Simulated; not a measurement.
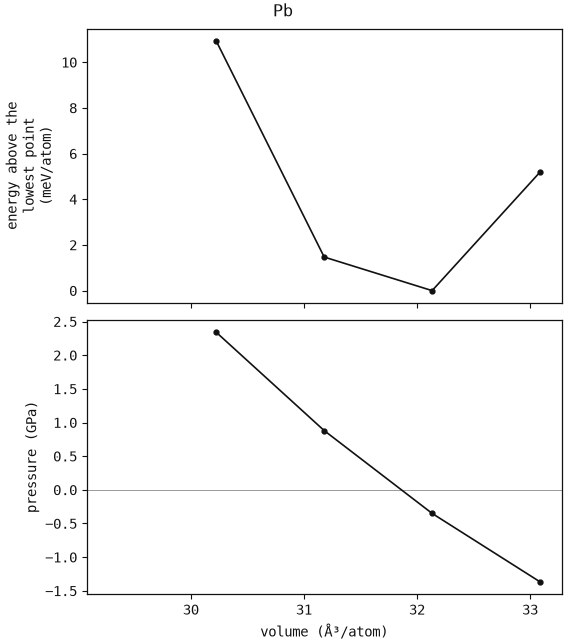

The figure shows the energy above the lowest point and pressure against volume for Pb, space group Fm-3m (No. 225) (one of a set of cubic test structures, which need not be the stable phase).

How it was computed, with a development build: equation of state of a cubic crystal from periodic Kohn-Sham density functional theory without spin, third-order Birch-Murnaghan fit to the free energies; pressure corrected for the finite basis. Level: HSE06, no spin-orbit coupling.

- structure type: fcc
- atoms in cell: 1
- space group number: 225
- lattice centring: face-centred primitive
- k mesh: 6×6×6
- occupation method: Fermi–Dirac
- occupation width: 0.1 eV
- wave cutoff: 700 eV
- datasets: hard PAW
- density tolerance: 1e-10 eV
- bands: 15
- density cutoff ratio: 4
- search for lower states: default
- exchange singularity: regularized

The point at volume 29.27 Å³/atom is left out of the plot. What does the calculation give there?

```json
{"volume (Å³/atom)": "29.27", "energy above the lowest point (meV/atom)": "29.9", "pressure (GPa)": "4.075"}
```

Caveats: modest k-mesh, values are not fully converged in k; no spin-orbit coupling with 6p elements; pseudopotentials made with PBE, not this functional.
